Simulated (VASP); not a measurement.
# graphene: binding and level alignment on metals

Does the doping of graphene follow the work function of the metal under it?

Program: VASP 6.6.1. Level of theory: PBE with D3(BJ); plane waves and PAW (C), in the first sound run; inputs show where later runs differ. Results are calculated unless marked as measured.

**1. Starting point**

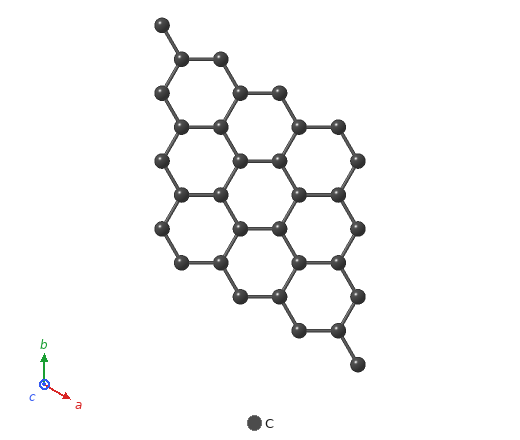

Start, viewed from above; carbon dark grey. 4×4×1 cells are drawn.

The cell holds 2 atoms: 2 C. Cell: a = 2.465 Å, b = 2.465 Å, c = 22.000 Å, α = 90.0°, β = 90.0°, γ = 120.0°. Vacuum lies along c.

**2. Relax the free sheet, PBE**

The sheet sets the in-plane lattice; the metals are strained to it.

Level: PBE with D3(BJ); plane waves and PAW (C).

File INCAR:

```
SYSTEM = C
PREC = Accurate
ENCUT = 400
EDIFF = 1E-06
NELM = 120
ISMEAR = 0
SIGMA = 0.05
LREAL = Auto
ALGO = Normal
GGA = PE
IVDW = 12
NBANDS = 10
LASPH = .TRUE.
LORBIT = 11
LWAVE = .FALSE.
LCHARG = .FALSE.
KPAR = 16
IBRION = 2
NSW = 40
ISIF = 3
EDIFFG = -0.01
POTIM = 0.4
LATTICE_CONSTRAINTS = .TRUE. .TRUE. .FALSE.
```

File POSCAR:

```
C
1.0
    2.4650000000      0.0000000000      0.0000000000
   -1.2325000000      2.1347526203      0.0000000000
    0.0000000000      0.0000000000     22.0000000000
C
2
Direct
    0.3333333333      0.6666666667      0.5000000000
    0.6666666667      0.3333333333      0.5000000000
```

File KPOINTS:

```
Automatic mesh
0
Gamma
15 15 1
0 0 0
```

Potentials, in the order of the species: C (PBE family, release 64).

Run with:

```sh
mpirun -np 16 vasp_std
```

Log:

```text
[banner, memory and clock lines left out]
running   16 mpi-ranks, on    1 nodes
[...]
|                                                                             |
|           W    W    AA    RRRRR   N    N  II  N    N   GGGG   !!!           |
|           W    W   A  A   R    R  NN   N  II  NN   N  G    G  !!!           |
|           W    W  A    A  R    R  N N  N  II  N N  N  G       !!!           |
|           W WW W  AAAAAA  RRRRR   N  N N  II  N  N N  G  GGG   !            |
|           WW  WW  A    A  R   R   N   NN  II  N   NN  G    G                |
|           W    W  A    A  R    R  N    N  II  N    N   GGGG   !!!           |
|                                                                             |
|     For optimal performance we recommend to set                             |
|       NCORE = 2 up to number-of-cores-per-socket                            |
|     NCORE specifies how many cores store one orbital (NPAR=cpu/NCORE).      |
|     This setting can greatly improve the performance of VASP for DFT.       |
[...]
N       E                     dE             d eps       ncg     rms          rms(c)
DAV:   1    -0.184638614354E+02    0.25360E-03   -0.94847E-03   590   0.825E-01    0.675E-02
DAV:   2    -0.184638075382E+02    0.53897E-04   -0.11306E-04   634   0.773E-02    0.452E-02
DAV:   3    -0.184637704074E+02    0.37131E-04   -0.50507E-05   640   0.456E-02    0.823E-03
DAV:   4    -0.184637707330E+02   -0.32560E-06   -0.15076E-06   666   0.823E-03
   2 F= -.18641148E+02 E0= -.18640897E+02  d E =0.190115E-03
 trial-energy change:    0.000190  1 .order    0.000190   -0.000456    0.000836
 step:   0.3529(harm=  0.3529)  dis= 0.00000  next Energy=   -18.641418 (dE=-0.804E-04)
[...]
N       E                     dE             d eps       ncg     rms          rms(c)
DAV:   1    -0.184641733969E+02   -0.40299E-03   -0.40068E-03   600   0.534E-01    0.446E-02
DAV:   2    -0.184641511129E+02    0.22284E-04   -0.38963E-05   656   0.470E-02    0.289E-02
DAV:   3    -0.184641369789E+02    0.14134E-04   -0.19906E-05   622   0.287E-02    0.519E-03
DAV:   4    -0.184641376824E+02   -0.70351E-06   -0.57543E-07   618   0.502E-03
   3 F= -.18641419E+02 E0= -.18641168E+02  d E =-.812633E-04
[...]
reached required accuracy - stopping structural energy minimisation
```

It took 9 s on 16 MPI ranks of Intel Xeon 6975P-C (Granite Rapids), shared host; peak memory 3.4 GiB.

The logs omit lines about the potential files and the build; timing stands in the text.

Parts of OUTCAR (step 2):

```text
 Edisp (eV)   -0.17738

 Edisp (eV)   -0.17728

  Total      -0.00042    -0.00042    -0.28440     0.00000     0.00000    -0.00000
  in kB      -0.00581    -0.00581    -3.94176     0.00000     0.00000    -0.00000
  external pressure =       -1.32 kB  Pullay stress =        0.00 kB

 POSITION                                       TOTAL-FORCE (eV/Angst)
 -----------------------------------------------------------------------------------
     -0.00000      1.42212     11.00000         0.000000     -0.000000      0.000000
      1.23159      0.71106     11.00000        -0.000000      0.000000     -0.000000
 -----------------------------------------------------------------------------------
    total drift:                               -0.000000      0.000000      0.000000

  FREE ENERGIE OF THE ION-ELECTRON SYSTEM (eV)
  ---------------------------------------------------
  free  energy   TOTEN  =       -18.6414190072 eV

  energy  without entropy=      -18.6409175053  energy(sigma->0) =      -18.64116826

 reached required accuracy - stopping structural energy minimisation

[... 3 further parts left out ...]
[key lines of the parts left out:]
E-fermi :  -2.8642
```

This run gave:

| Item | Value |
| --- | --- |
| energy(sigma→0) of the program | -18.6412 eV |
| volume | 115.596 Å³ |
| ionic steps | 3 |

**3. Levels of the free sheet, PBE**

The free sheet gives its levels against the core potential of C.

Level: PBE with D3(BJ); plane waves and PAW (C).

System, named by how it was started: C (graphene). The cell holds 8 atoms: 8 C. Its edges and angles: a = 4.926 Å, b = 4.926 Å, c = 22.000 Å, α = 90.0°, β = 90.0°, γ = 120.0°. It derives from C (graphene), repeated 2×2×1. Vacuum lies along c.

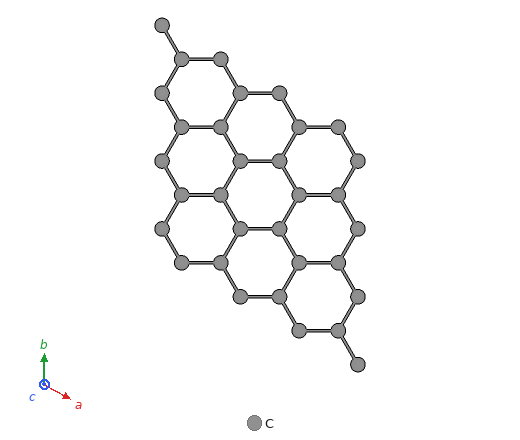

The cell at the end of this step (carbon grey). 2×2×1 cells are drawn.

File INCAR:

```
SYSTEM = C
PREC = Normal
ENCUT = 400
EDIFF = 1E-06
NELM = 120
ISMEAR = 0
SIGMA = 0.05
LREAL = .FALSE.
ALGO = Fast
GGA = PE
IVDW = 12
NBANDS = 36
LASPH = .TRUE.
LORBIT = 11
LWAVE = .FALSE.
LCHARG = .FALSE.
KPAR = 8
NCORE = 2
IDIPOL = 3
LDIPOL = .TRUE.
DIPOL = 0.5 0.5 0.5
LVHAR = .TRUE.
LVACPOTAV = .TRUE.
NEDOS = 1500
```

File POSCAR:

```
C
1.0
    4.9263516950      0.0000000000      0.0000000000
   -2.4631758474      4.2663457158      0.0000000000
    0.0000000000      0.0000000000     22.0000000000
C
8
Direct
    0.1666666666      0.3333333334      0.5000000000
    0.1666666667      0.8333333334      0.5000000000
    0.6666666667      0.3333333334      0.5000000000
    0.6666666667      0.8333333334      0.5000000000
    0.3333333334      0.1666666666      0.5000000000
    0.3333333333      0.6666666666      0.5000000000
    0.8333333333      0.1666666666      0.5000000000
    0.8333333333      0.6666666666      0.5000000000
```

File KPOINTS:

```
Automatic mesh
0
Gamma
9 9 1
0 0 0
```

Run with:

```sh
mpirun -np 16 vasp_std
```

Log:

```text
[banner, memory and clock lines left out]
running   16 mpi-ranks, on    1 nodes
[...]
LDA part: xc-table for (Slater+PW92), standard interpolation
 POSCAR, INCAR and KPOINTS ok, starting setup
[...]
entering main loop
       N       E                     dE             d eps       ncg     rms          rms(c)
DAV:   1     0.205353568495E+03    0.20535E+03   -0.10076E+04   968   0.521E+02
DAV:   2    -0.454580274852E+02   -0.25081E+03   -0.22364E+03  1344   0.153E+02
DAV:   3    -0.781033533491E+02   -0.32645E+02   -0.32372E+02  1168   0.576E+01
DAV:   4    -0.789387854077E+02   -0.83543E+00   -0.83205E+00  1128   0.115E+01
[...]
RMM:  18    -0.738707908491E+02   -0.46426E-05   -0.74642E-06  1255   0.913E-03    0.197E-03
RMM:  19    -0.738707925237E+02   -0.16747E-05   -0.73372E-07  1052   0.376E-03    0.223E-03
RMM:  20    -0.738707929569E+02   -0.43312E-06   -0.11092E-07   962   0.141E-03
|                                                                             |
|           W    W    AA    RRRRR   N    N  II  N    N   GGGG   !!!           |
|           W    W   A  A   R    R  NN   N  II  NN   N  G    G  !!!           |
|           W    W  A    A  R    R  N N  N  II  N N  N  G       !!!           |
|           W WW W  AAAAAA  RRRRR   N  N N  II  N  N N  G  GGG   !            |
|           WW  WW  A    A  R   R   N   NN  II  N   NN  G    G                |
|           W    W  A    A  R    R  N    N  II  N    N   GGGG   !!!           |
|                                                                             |
|     Did not find any points to average over, which means that no vacuum     |
|     field-free region was found. Please increase the size of  your cell     |
|     in the dimension of the dipole correction to obtain accurate            |
|     workfunction values.                                                    |
|                                                                             |

   1 F= -.74579918E+02 E0= -.74579222E+02  d E =-.139306E-02
```

The job ended after 13 s (16 MPI ranks; peak memory 3.8 GiB).

From OUTCAR (step 3):

```text
  LATTYP: Found a hexagonal cell.
 ALAT       =     4.9263516950
 C/A-ratio  =     4.4657794169

 Subroutine GETGRP returns: Found 24 space group operations
 (whereof 24 operations were pure point group operations)

The static configuration has the point symmetry D_6h.

 Found     12 irreducible k-points:

   k-points           NKPTS =     12   k-points in BZ     NKDIM =     12   number of bands    NBANDS=     36

   dimension x,y,z NGX =    24 NGY =   24 NGZ =  108
   dimension x,y,z NGXF=    48 NGYF=   48 NGZF=  216

   ENCUT  =  400.0 eV  29.40 Ry    5.42 a.u.   8.03  8.03 35.88*2*pi/ulx,y,z

   NELECT =      32.0000    total number of electrons

 dipolmoment           0.000000      0.000000      0.000000 electrons x Angstroem

 E-fermi :  -2.8669

 k-point     1 :       0.0000    0.0000    0.0000
  band No.  band energies     occupation
    ...
     12      -5.9163      2.00000
     13      -5.9155      2.00000
     14      -5.2358      2.00000
     15      -5.2358      2.00000
     16      -5.2358      2.00000
     17      -1.1854      0.00000
     18      -1.1854      0.00000
     19      -1.1854      0.00000
     20       0.3789      0.00000
     21       1.1032      0.00000
    ...

 k-point     2 :       0.1111   -0.0000    0.0000
  band No.  band energies     occupation
    ...
     12      -6.2132      2.00000
     13      -6.0728      2.00000
     14      -5.6622      2.00000
     15      -5.2878      2.00000
     16      -5.2878      2.00000
     17      -1.0567      0.00000
     18      -1.0567      0.00000
     19      -0.6455      0.00000
     20       0.4782      0.00000
     21       1.2041      0.00000
    ...

 Edisp (eV)   -0.70913

  Total      -0.00056    -0.00056    -1.08561    -0.00000     0.00000     0.00000
  in kB      -0.00193    -0.00193    -3.76167    -0.00000     0.00000     0.00000
  external pressure =       -1.26 kB  Pullay stress =        0.00 kB

  energy-cutoff  :      400.00
  volume of cell :      462.39
      direct lattice vectors                 reciprocal lattice vectors
     4.926351695  0.000000000  0.000000000     0.202989973  0.117196316  0.000000000
    -2.463175847  4.266345716  0.000000000     0.000000000  0.234392632  0.000000000
     0.000000000  0.000000000 22.000000000     0.000000000  0.000000000  0.045454545

 POSITION                                       TOTAL-FORCE (eV/Angst)
 -----------------------------------------------------------------------------------
     -0.00000      1.42212     11.00000         0.000000      0.000000      0.000000
     -1.23159      3.55529     11.00000         0.000000      0.000000     -0.000000
      2.46318      1.42212     11.00000         0.000000      0.000000      0.000000
      1.23159      3.55529     11.00000         0.000000      0.000000     -0.000000
      1.23159      0.71106     11.00000        -0.000000     -0.000000      0.000000
      0.00000      2.84423     11.00000        -0.000000     -0.000000     -0.000000
      3.69476      0.71106     11.00000        -0.000000     -0.000000      0.000000
      2.46318      2.84423     11.00000        -0.000000     -0.000000     -0.000000
 -----------------------------------------------------------------------------------
    total drift:                                0.000000      0.000000      0.000000

  FREE ENERGIE OF THE ION-ELECTRON SYSTEM (eV)
  ---------------------------------------------------
  free  energy   TOTEN  =       -74.5799182559 eV

  energy  without entropy=      -74.5785251952  energy(sigma->0) =      -74.57922173

 vacuum level on the upper side and lower side of the slab         1.360         1.360

 total charge
# of ion       s       p       d       tot
------------------------------------------
    1        0.867   1.794   0.000   2.661
    2        0.867   1.794   0.000   2.661
    3        0.867   1.794   0.000   2.661
    4        0.867   1.794   0.000   2.661
    5        0.867   1.794   0.000   2.661
    6        0.867   1.794   0.000   2.661
    7        0.867   1.794   0.000   2.661
    8        0.867   1.794   0.000   2.661
--------------------------------------------------
tot          6.936  14.349   0.000  21.285

[... 7 further parts left out ...]
```

Numbers from this step:

- energy(sigma→0) of the program: -74.5792 eV
- work function, upper and lower side: 4.23, 4.23 eV

VASP warns that it found no field-free region by its own threshold; the planar potential, read 60 % of the way from the top atom to the cell's edge, stands at 4.23 eV above the Fermi level.

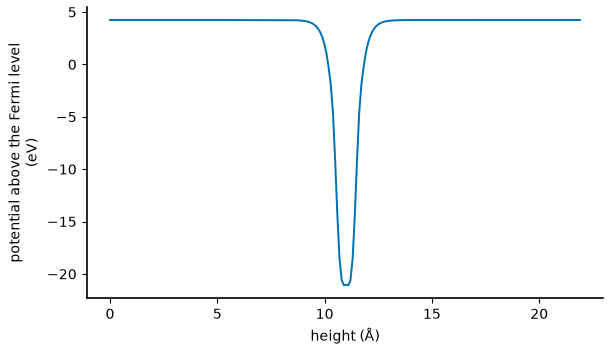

Planar average of the electrostatic potential.

**4. Relax the metal slab, PBE**

One member in full, Re: the two lower layers are held.

Level: PBE with D3(BJ); plane waves and PAW (Re).

System, named by how it was started: Re slab. The cell holds 12 atoms: 12 Re. Cell: a = 4.926 Å, b = 4.926 Å, c = 26.526 Å, α = 90.0°, β = 90.0°, γ = 120.0°. It derives from Re. Vacuum lies along c.

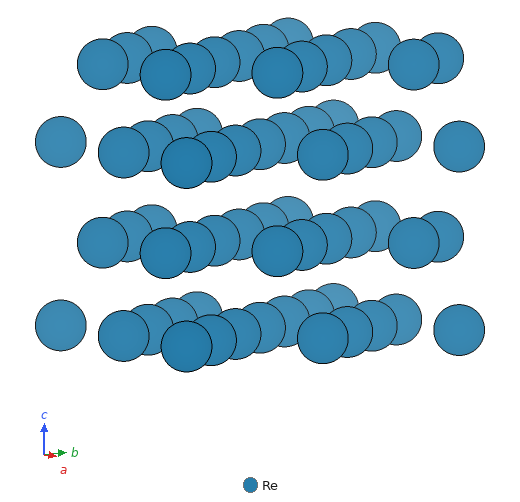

The cell at the end of this step (rhenium blue). 2×2×1 cells are drawn. Some periodic images of atoms are drawn too.

File INCAR:

```
SYSTEM = Re
PREC = Normal
ENCUT = 400
EDIFF = 1E-05
NELM = 120
ISMEAR = 1
SIGMA = 0.1
LREAL = Auto
ALGO = Fast
GGA = PE
IVDW = 12
NBANDS = 54
LASPH = .TRUE.
LORBIT = 11
LWAVE = .FALSE.
LCHARG = .FALSE.
KPAR = 4
IBRION = 2
NSW = 30
ISIF = 2
EDIFFG = -0.03
POTIM = 0.4
MAXMIX = 40
IDIPOL = 3
LDIPOL = .TRUE.
DIPOL = 0.5 0.5 0.425
```

File POSCAR:

```
Re
1.0
    4.9263516950      0.0000000000      0.0000000000
   -2.4631758470      4.2663457160      0.0000000000
    0.0000000000      0.0000000000     26.5259906750
Re
12
Selective dynamics
Direct
    0.0000000000      0.0000000000      0.3015909980  F F F
    0.3333330000      0.6666670000      0.3015909980  F F F
    0.6666670000      0.3333330000      0.3015909980  F F F
    0.3333333330      0.3333333330      0.3835985000  F F F
    0.6666663330      0.0000003330      0.3835985000  F F F
    0.0000003330      0.6666663330      0.3835985000  F F F
    0.0000000000      0.0000000000      0.4656060010  T T T
    0.3333330000      0.6666670000      0.4656060010  T T T
    0.6666670000      0.3333330000      0.4656060010  T T T
    0.3333333330      0.3333333330      0.5476135030  T T T
    0.6666663330      0.0000003330      0.5476135030  T T T
    0.0000003330      0.6666663330      0.5476135030  T T T
```

File KPOINTS:

```
Automatic mesh
0
Gamma
6 6 1
0 0 0
```

PAW data sets: Re (PBE family, release 64).

Run with:

```sh
mpirun -np 4 vasp_std
```

Log:

```text
[banner, memory and clock lines left out]
running    4 mpi-ranks, on    1 nodes
[...]
LDA part: xc-table for (Slater+PW92), standard interpolation
 POSCAR, INCAR and KPOINTS ok, starting setup
[...]
entering main loop
       N       E                     dE             d eps       ncg     rms          rms(c)
DAV:   1     0.958292069514E+03    0.95829E+03   -0.23009E+04  1134   0.127E+03
DAV:   2     0.139653590790E+03   -0.81864E+03   -0.74357E+03  1358   0.144E+03
DAV:   3    -0.829007700508E+02   -0.22255E+03   -0.19932E+03  1250   0.557E+02
DAV:   4    -0.138930234833E+03   -0.56029E+02   -0.51990E+02  1424   0.227E+02
[...]
RMM:  33    -0.141315507466E+03   -0.16712E-04   -0.15880E-04   641   0.164E-01    0.199E-02
RMM:  34    -0.141315520284E+03   -0.12818E-04   -0.12044E-04   619   0.138E-01    0.177E-02
RMM:  35    -0.141315529011E+03   -0.87265E-05   -0.79187E-05   591   0.142E-01
   1 F= -.14669183E+03 E0= -.14668726E+03  d E =-.146692E+03
[... from here on, the cycles between the ionic steps are left out ...]
   2 F= -.14699472E+03 E0= -.14699247E+03  d E =-.302897E+00
   3 F= -.14699935E+03 E0= -.14699672E+03  d E =-.307519E+00
   4 F= -.14699942E+03 E0= -.14699691E+03  d E =-.307592E+00
   5 F= -.14700132E+03 E0= -.14699893E+03  d E =-.190172E-02
   6 F= -.14700160E+03 E0= -.14699933E+03  d E =-.218495E-02
   7 F= -.14700237E+03 E0= -.14700029E+03  d E =-.295391E-02
   8 F= -.14700083E+03 E0= -.14699919E+03  d E =-.141171E-02
   9 F= -.14700224E+03 E0= -.14700045E+03  d E =-.282050E-02
[...]
reached required accuracy - stopping structural energy minimisation
```

It took 3 min on 4 MPI ranks; peak memory 1.4 GiB.

From OUTCAR (step 4):

```text
 Edisp (eV)   -5.36360

 Edisp (eV)   -5.36666

  Total     -35.85523   -35.85523    -9.81645    -0.00000     0.00000     0.00000
  in kB    -103.04098  -103.04098   -28.21059    -0.00000     0.00000     0.00000
  external pressure =      -78.10 kB  Pullay stress =        0.00 kB

 POSITION                                       TOTAL-FORCE (eV/Angst)
 -----------------------------------------------------------------------------------
      0.00000      0.00000      8.00000        -0.000000      0.000000      1.478378
     -0.00000      2.84423      8.00000         0.000000      0.000000      1.478378
      2.46318      1.42211      8.00000        -0.000000      0.000000      1.478378
      0.82106      1.42212     10.17533         0.000000      0.000000     -1.476563
      3.28423      0.00000     10.17533         0.000000      0.000000     -1.476563
     -1.64211      2.84423     10.17533         0.000000      0.000000     -1.476563
      0.00000      0.00000     12.44508         0.000000      0.000000     -0.029380
     -0.00000      2.84423     12.44508        -0.000000     -0.000000     -0.029380
      2.46318      1.42211     12.44508        -0.000000     -0.000000     -0.029380
      0.82106      1.42212     14.49862         0.000000     -0.000000      0.027565
      3.28423      0.00000     14.49862        -0.000000      0.000000      0.027565
     -1.64211      2.84423     14.49862         0.000000      0.000000      0.027565
 -----------------------------------------------------------------------------------
    total drift:                                0.000000      0.000000     -0.351629

  FREE ENERGIE OF THE ION-ELECTRON SYSTEM (eV)
  ---------------------------------------------------
  free  energy   TOTEN  =      -147.0022395472 eV

  energy  without entropy=     -146.9968680824  energy(sigma->0) =     -147.00044906

[... 1 part as in an earlier step ...]

[... 3 further parts left out ...]
[key lines of the parts left out:]
E-fermi :  -0.8065
```

This run gave:

```
energy(sigma→0) of the program : -147.0004 eV
ionic steps                    : 9
```

(Part 1 of 3 ends here.)

[Lines on the potential files, build, host, timing and source positions are cut from VASP's logs without a mark.]

[Logs are printed without paths, hosts, clocks, repeated set-up lines and the standing remarks that a program may print on its own settings, such as how far it seeks lower states.]

[Hosts, paths, dates, database ids (printed as entryN), source tags and the programs' standing remarks are cut or masked in the printed files.]

[In band tables of VASP the shares of atoms and orbitals are scaled to a sum of 1 inside the atoms' spheres.]
